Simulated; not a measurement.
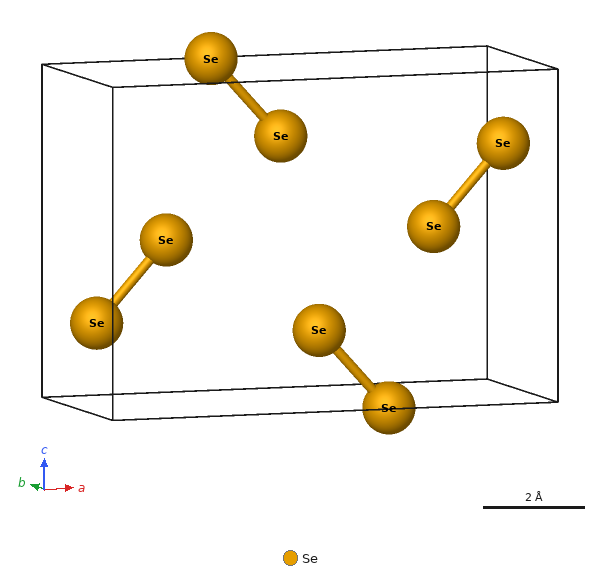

**Figure 1.** The structure (ball-and-stick view of the cell of the calculation, seen slightly off an axis). Near neighbours in the crystal (not all of them lie inside the picture): Se has 1 Se at 2.19 Å.

# Phonon calculation of Se (part 1 of 2)

The run: phonon calculation of Se (Pnma, 8 atoms in the cell). Method and program: DFT PBE, scalar-relativistic, plane waves, PAW, no spin polarisation.

The structure was made by a generator, so it may or may not be a known phase.

### Input file
```yaml
crystal:
  lattice:
    - [9.4448363427, 0.0, 0.0]
    - [0.0, 4.2371126844, 0.0]
    - [0.0, 0.0, 6.704382491]
  atoms:
    - { symbol: Se, position: [0.1599203355, 0.25, 0.5158326548] }
    - { symbol: Se, position: [0.3400796645, 0.75, 0.0158326548] }
    - { symbol: Se, position: [0.6599203355, 0.25, 0.9841673452] }
    - { symbol: Se, position: [0.8400796645, 0.75, 0.4841673452] }
    - { symbol: Se, position: [0.9965935925, 0.75, 0.7254016177] }
    - { symbol: Se, position: [0.5034064075, 0.25, 0.2254016177] }
    - { symbol: Se, position: [0.4965935925, 0.75, 0.7745983823] }
    - { symbol: Se, position: [0.0034064075, 0.25, 0.2745983823] }
basis:
  ecutwfc: 420
kpoints:
  mp_grid: { grid: [4, 6, 4] }
hamiltonian:
  xc: pbe
scf:
  occupations: { method: fixed }
output:
  eigenvalues: true
phonons:
  method: dfpt
  dielectric: true
  rigid_motions: translations
  eigenvectors: true
  qmesh: [1, 2, 1]
  temperatures: { t_max: 1000, t_step: 100 }
  qpath:
    path:
      - [[0.0, 0.0, 0.0], [0.5, 0.0, 0.0], [0.5, 0.5, 0.0], [0.0, 0.5, 0.0], [0.0, 0.0, 0.0], [0.0, 0.0, 0.5], [0.5, 0.0, 0.5], [0.5, 0.5, 0.5], [0.0, 0.5, 0.5], [0.0, 0.0, 0.5]]
      - [[0.5, 0.0, 0.0], [0.5, 0.0, 0.5]]
      - [[0.0, 0.5, 0.0], [0.0, 0.5, 0.5]]
      - [[0.5, 0.5, 0.0], [0.5, 0.5, 0.5]]
    npoints: 8
```

Hardware: 4 threads of Arm Neoverse V2, 24 GiB of memory available, shared host.

Command:
```bash
dft run input.yaml --threads 4 --pin off --max-ram 8192MiB --backend cpu --events-out ev --progress --plain --runs-dir out
```

### The program's output
```
Warning: phonons: the dynamical matrix that this run interpolates holds no multipole term above the dipole-dipole one, and a site of this crystal is no centre of inversion, so its interpolated transverse optical and acoustic branches and sound speeds can stay off near Gamma, and the density of states and the thermodynamics with them. What a run solves at a wave vector of phonons.qpoints, Gamma apart, where the deck admits one, is free of this, and under fd what a larger phonons.supercell samples
Engine: dft, aarch64-unknown-linux-gnu
Pseudopotentials: kind: paw
Pseudopotential: Se, paw, valence charge 16, recommended cutoff 420 eV (normal), Se.paw
Functional definition: PBE
  parameter kappa = 0.804
  parameter beta = 0.06672455060314922
  exchange = pbe_x(kappa = kappa, mu = beta*pi^2/3)
  correlation = pbe_c(beta = beta)
Crystal: 8 atoms, lattice volume = 268.302 Å³
Basis set: ecut = 420 eV, 5235 PW (Γ), exchange–correlation on 128×60×96 points (8 copies of the dense FFT grid, shifted against one another)
Bands: 77, of which v1, the nominal top of the filled ones, is band 64 counted from 1 (63 counted from 0)
Symmetry: 8 space group operations
k-points: 52 of 96 (irreducible under 1 space group operation, time reversal used)
Non-local potential: Se, projectors of the file, l = 0: 2, l = 1: 2, l = 2: 3, l = 3: 1
PAW form: soft (Blöchl's): semilocal exchange-correlation on the pseudo side does not see the compensation charge
PAW one-centre angular grid: Se, 590 points (default); XC on 64 Gauss nodes
Initial density: superposition of atomic densities (neutral atoms: chi_scale 0, normalization atom), corrected by the library's trained network
Initial wavefunctions: pseudopotential atomic-orbital guess
Functional: x = pbe(κ = 0.804, μ = 0.2195149727645171), c = pbe(β = 0.06672455060314922)
SCF iter   1: F=—  HF=-43752.200027 eV  |F-HF|=—  |Δ(HF+E_count)|=         —  Δρ=3.15e-3  dr2=4.55e-2  ethr=1.77e-3  ⟨swp⟩=4.1  Hψ=12536  notcnv=0  defer=475
preconditioner: auto → Resta (q_TF=auto, 2.412 Å⁻¹)  ε∞=3.4  [insulator: Δε(μ)=1.125 eV  Ē_g=10.039 eV  n_scr=64 (ndim 8)  ℏωp=15.7 eV  f_vac=0.217  ε∞_Penn≈3.4]
SCF iter   2: F=—  HF=-43752.193288 eV  |F-HF|=—  |Δ(HF+E_count)|=   6.74e-3  Δρ=1.75e-3  dr2=1.15e-2  ethr=3.56e-5  ⟨swp⟩=2.0  Hψ=5032  notcnv=0  defer=566
SCF iter   3: F=—  HF=-43752.193339 eV  |F-HF|=—  |Δ(HF+E_count)|=   5.10e-5  Δρ=3.29e-4  dr2=3.62e-4  ethr=9.01e-6  ⟨swp⟩=3.0  Hψ=6796  notcnv=0  defer=566
SCF iter   4: F=—  HF=-43752.193273 eV  |F-HF|=—  |Δ(HF+E_count)|=   6.63e-5  Δρ=1.58e-4  dr2=9.49e-5  ethr=2.83e-7  ⟨swp⟩=2.0  Hψ=7070  notcnv=0  defer=558
SCF iter   5: F=—  HF=-43752.193347 eV  |F-HF|=—  |Δ(HF+E_count)|=   7.40e-5  Δρ=5.74e-5  dr2=1.82e-5  ethr=7.42e-8  ⟨swp⟩=2.1  Hψ=4870  notcnv=0  defer=262
SCF iter   6: F=—  HF=-43752.193369 eV  |F-HF|=—  |Δ(HF+E_count)|=   2.18e-5  Δρ=2.25e-5  dr2=2.83e-6  ethr=1.42e-8  ⟨swp⟩=2.0  Hψ=7070  notcnv=0  defer=262
SCF iter   7: F=—  HF=-43752.193387 eV  |F-HF|=—  |Δ(HF+E_count)|=   1.81e-5  Δρ=9.42e-6  dr2=3.26e-7  ethr=2.21e-9  ⟨swp⟩=2.0  Hψ=7070  notcnv=0  defer=262
SCF iter   8: F=—  HF=-43752.193387 eV  |F-HF|=—  |Δ(HF+E_count)|=   7.24e-7  Δρ=2.25e-6  dr2=1.79e-8  ethr=2.55e-10  ⟨swp⟩=3.0  Hψ=7070  notcnv=0  defer=262
SCF iter   9: F=—  HF=-43752.193387 eV  |F-HF|=—  |Δ(HF+E_count)|=   4.95e-8  Δρ=5.85e-7  dr2=1.31e-9  ethr=1.40e-11  ⟨swp⟩=3.0  Hψ=7036  notcnv=0  defer=262
SCF iter  10: F=—  HF=-43752.193387 eV  |F-HF|=—  |Δ(HF+E_count)|=   2.34e-9  Δρ=1.76e-7  dr2=1.17e-10  ethr=1.02e-12  ⟨swp⟩=2.0  Hψ=7070  notcnv=0  defer=262
SCF iter  11: F=-43752.193387 eV  HF=-43752.193387 eV  |F-HF|=2.91e-11  |Δ(HF+E_count)|=  2.62e-10  Δρ=4.06e-8  dr2=6.19e-12  ethr=1.00e-12  ⟨swp⟩=12.4  Hψ=23922  notcnv=0
SCF 1 converged in 11 iterations: F = -43752.193387 eV  dr2 = 6.19e-12
  greatest PAW one-centre occupation: 1.000 electrons in one spin orbital (limit 2), on the Se atom at site 2 (counted from 0), in its partial waves of l = 2
DFPT response loops at Γ: preconditioner auto → none (the input reference at scf.mixing.eps_inf says where Resta's filter doesn't serve); β = 0.50; Broyden in place of MSR1
── the response to a field inside a basis, on 8×16×10 k-points: an SCF that follows is theirs, and a resumed run solves both again ──
Bands: 65, of which v1, the nominal top of the filled ones, is band 64 counted from 1 (63 counted from 0)
k-points: 160 of 1280
Initial density: handed on by an earlier stage of this run
Initial wavefunctions: pseudopotential atomic-orbital guess (no wavefunctions were taken with the density)
Eigensolver: Dense (160 Hₖ)
SCF iter   1: F=—  HF=-43752.105579 eV  |F-HF|=—  |Δ(HF+E_count)|=         —  Δρ=2.78e-4  dr2=5.85e-5  ethr=1.00e-1
preconditioner: auto → Resta (q_TF=auto, 2.412 Å⁻¹)  ε∞=5.7  [insulator: Δε(μ)=1.218 eV  Ē_g=7.213 eV  n_scr=64 (ndim 8)  ℏωp=15.7 eV  f_vac=0.222  ε∞_Penn≈5.7]
SCF iter   2: F=—  HF=-43752.105637 eV  |F-HF|=—  |Δ(HF+E_count)|=   5.80e-5  Δρ=1.54e-4  dr2=1.95e-5  ethr=4.57e-8
SCF iter   3: F=—  HF=-43752.105663 eV  |F-HF|=—  |Δ(HF+E_count)|=   2.63e-5  Δρ=1.69e-5  dr2=6.98e-7  ethr=1.52e-8
SCF iter   4: F=—  HF=-43752.105663 eV  |F-HF|=—  |Δ(HF+E_count)|=   2.81e-7  Δρ=6.84e-6  dr2=2.12e-7  ethr=5.45e-10
SCF iter   5: F=-43752.105664 eV  HF=-43752.105664 eV  |F-HF|=2.29e-8  |Δ(HF+E_count)|=   2.06e-7  Δρ=1.48e-6  dr2=1.21e-8  ethr=1.66e-10
SCF 1 converged in 5 iterations: F = -43752.105664 eV  dr2 = 1.21e-8
  greatest PAW one-centre occupation: 1.000 electrons in one spin orbital (limit 2), on the Se atom at site 0 (counted from 0), in its partial waves of l = 2
DFPT response loops at Γ: mixed as the last ones told, above
WARN: field response: ε∞ stands inside a basis, on 8×16×10 points; the force constants stand on the 4×6×4 k-mesh, whose period is 9.39 times the interband length at k = (0.0000, 0.0000, 0.0000), direct gap 1.124 eV, under 14: take them and everything formed from them as unconverged, and compare with a denser kpoints.mp_grid
NSCF: frozen V_eff on 36 k-points
NSCF: frozen V_eff on 80 k-points
DFPT response loops at q = (0, -0.5, 0) (fractional): mixed as the last ones told, above
SCF converged after 11 iterations
Free energy (F): -43752.193387 eV
Harris-Foulkes:  -43752.193387 eV  (|F-HF|=2.91e-11)
Internal energy: -43752.193387 eV  (E = F + TS)
E sigma→0 (E₀):  -43752.193387 eV
Fermi energy:    3.866725 eV
--- Per-component energies (eV) ---
  E_band       = -3546.168157
  E_kinetic    = 933.558808
  E_local      = -23539.555908  (includes V_loc(G=0)·N_el)
  E_nonlocal   = -4756.094383
  E_hartree    = 11424.661310
  E_xc         = -825.354687
  E_vxc        = -773.841349  (∫ρ·V_xc dr)
  E_paw        = -15295.996206  (= ΣΔE_a)
  E_vpaw       = 1740.446701  (= ΣTr[D̂ρ^β])
  E_aug_tail   = -0.004694  (compensation charges beyond the density's cutoff)
  E_ewald      = -11693.407627
  E_smearing   = -0.000000  (= −TS)
  E_closure    = 0.000000  (closes the sum)
  Σ components = -43752.193387   (vs F -43752.193387, Δ=0.00e0)
--- Band table (eV; the first three rows and the last of 52) ---
  k-point 0: bands = ["-43.5658", "-43.5657", "-43.5626", "-43.5626", "-43.4612", "-43.4612", "-43.4594", "-43.4593", "-43.4591", "-43.4591", "-43.4572", "-43.4572", "-43.4076", "-43.4075", "-43.4067", "-43.4067", "-43.4058", "-43.4058", "-43.4053", "-43.4053", "-43.3961", "-43.3961", "-43.3929", "-43.3929", "-43.3403", "-43.3403", "-43.3384", "-43.3383", "-43.3366", "-43.3366", "-43.3361", "-43.3361", "-43.3263", "-43.3263", "-43.3252", "-43.3252", "-43.3249", "-43.3248", "-43.3216", "-43.3216", "-10.9164", "-10.7707", "-9.4797", "-9.4432", "-7.1698", "-7.0416", "-5.7705", "-5.4817", "-0.4436", "-0.3587", "0.7623", "0.8549", "0.9948", "0.9959", "0.9970", "1.3484", "2.5936", "2.9030", "3.3070", "3.3112", "3.5434", "3.6444", "3.6936", "3.8667", "4.9903", "5.5262", "5.8195", "6.1757", "7.0712", "7.3619", "8.1439", "8.5486", "9.7241", "9.9398", "10.6092", "10.6428", "11.9941"]
  k-point 1: bands = ["-43.5658", "-43.5657", "-43.5626", "-43.5626", "-43.4612", "-43.4612", "-43.4594", "-43.4593", "-43.4591", "-43.4590", "-43.4572", "-43.4572", "-43.4076", "-43.4075", "-43.4067", "-43.4067", "-43.4058", "-43.4058", "-43.4053", "-43.4053", "-43.3961", "-43.3961", "-43.3929", "-43.3929", "-43.3403", "-43.3403", "-43.3384", "-43.3383", "-43.3366", "-43.3366", "-43.3361", "-43.3361", "-43.3263", "-43.3263", "-43.3252", "-43.3252", "-43.3249", "-43.3248", "-43.3216", "-43.3216", "-10.8873", "-10.7829", "-9.4839", "-9.4606", "-7.1875", "-7.1026", "-5.6739", "-5.4766", "-0.3218", "-0.2960", "0.7527", "0.8119", "0.8928", "0.9817", "1.0500", "1.2344", "2.7360", "2.9121", "3.1715", "3.3561", "3.4616", "3.5571", "3.6380", "3.6471", "5.2637", "5.6542", "5.9700", "6.2104", "6.8354", "7.1960", "8.3467", "8.6593", "9.9466", "10.3400", "10.4945", "10.7909", "11.9004"]
  k-point 2: bands = ["-43.5658", "-43.5658", "-43.5626", "-43.5626", "-43.4612", "-43.4612", "-43.4593", "-43.4593", "-43.4590", "-43.4590", "-43.4572", "-43.4572", "-43.4075", "-43.4075", "-43.4067", "-43.4067", "-43.4058", "-43.4058", "-43.4053", "-43.4053", "-43.3961", "-43.3961", "-43.3929", "-43.3929", "-43.3403", "-43.3403", "-43.3384", "-43.3384", "-43.3366", "-43.3366", "-43.3361", "-43.3361", "-43.3263", "-43.3263", "-43.3253", "-43.3253", "-43.3248", "-43.3248", "-43.3216", "-43.3216", "-10.8266", "-10.8266", "-9.4832", "-9.4832", "-7.1814", "-7.1814", "-5.5276", "-5.5276", "-0.2040", "-0.2040", "0.8165", "0.8165", "0.9143", "0.9143", "0.9908", "0.9908", "2.8648", "2.8648", "3.3251", "3.3251", "3.4016", "3.4016", "3.5201", "3.5201", "5.5973", "5.5973", "6.1774", "6.1774", "6.8343", "6.8343", "8.7015", "8.7015", "10.3646", "10.3646", "10.9839", "10.9839", "11.4935"]
```

The PBE phonon run behind this took 11 min of wall time on 4 threads of Arm Neoverse V2. The machine was shared, so the time is rough. The program was a development build.
